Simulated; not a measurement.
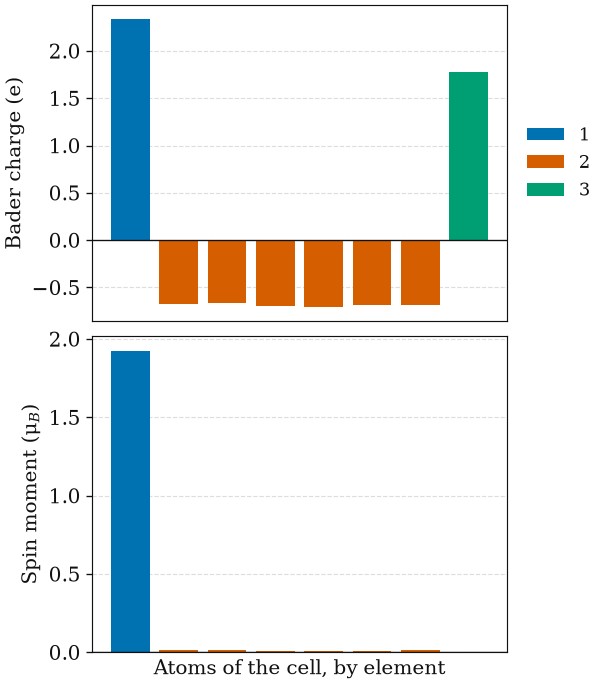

Bader charges of the atoms (positive: electrons lost), with their spin moments below.

Calculation on MgCrF6, space group P1 (No. 1), 8 atoms in the cell.

Computed with an electronic-structure code: DFT with PBE, PAW plane waves, Ueff = 4.17 eV on Cr d, spin-polarised, 4×5×4 k mesh, 420 eV cutoff.

Which number is which element?

1 is Cr; 2 is F; 3 is Mg. The Bader charges are Cr +2.33 e, Mg +1.78 e and F −0.69 e.

The atoms aren't at rest in this cell (largest force 1.3 eV/Å), so the relaxed material can differ. The cell is at 13 GPa in this functional.

The run behind this (8 atoms in its input) needed 2 min of wall time on one thread (processor not recorded). The program was a development build.
